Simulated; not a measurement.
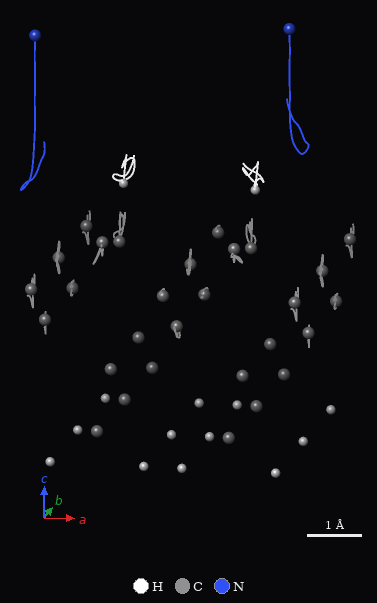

A Born-Oppenheimer molecular dynamics run of N2 on C(100)-2x1, partly H-covered, underside capped with H (32 atoms in the cell), 100 fs long. Lines trace each atom's path, in the colour of its element; spheres stand at the starting positions. Fixed atoms have no trace. Seen slightly off an axis in the simulation cell, with the vacuum cut short.

The calculation used DFT PBE-D3(BJ), scalar-relativistic, plane waves, PAW. Run with plane-wave cutoff 420 eV; k-point mesh 2 × 2 × 1; Fermi-Dirac smearing 0.02 eV; 16 atoms held fixed; constant energy (NVE); time step 0.5 fs; at the start 2 atoms move with typed velocities and the others are at rest.

Q: Describe the motion.

A: Root-mean-square distances from the starting positions over the second half, with the common drift of all atoms taken out: N 2.41 Å, H 0.34 Å, C 0.21 Å. The run lasts only 100 fs, too short to tell vibration from diffusion. Bond changes: one C–N bond forms at about 52 fs; one C–N bond breaks at about 90 fs. Over the second half the temperature averages 2805 K (spread ±608 K). The potential energy still changes at the end, so equilibrium isn't shown. The potential energy in the second half lies on average 27.1 meV per atom below the first frame. The self-consistency threshold is loose, so the forces are noisy.

Limits of the set-up: the periodic images lie only 5.0 Å apart, so the values are limited by the cell's size.

PAW datasets: the set soft_1.

Cost: the PBE-D3(BJ) dynamics run behind this (32 atoms in its input) took 20 min (wall time) on one thread of Intel Xeon Platinum 8175M (Skylake/Cascade Lake), with a peak memory of 0.77 GiB. Command: `dft run input.yaml --threads 1 --pin off --max-ram 3072MiB --backend cpu --events-out ev --progress --plain --runs-dir out`. The host was shared, so the time is rough. The program was a development build.
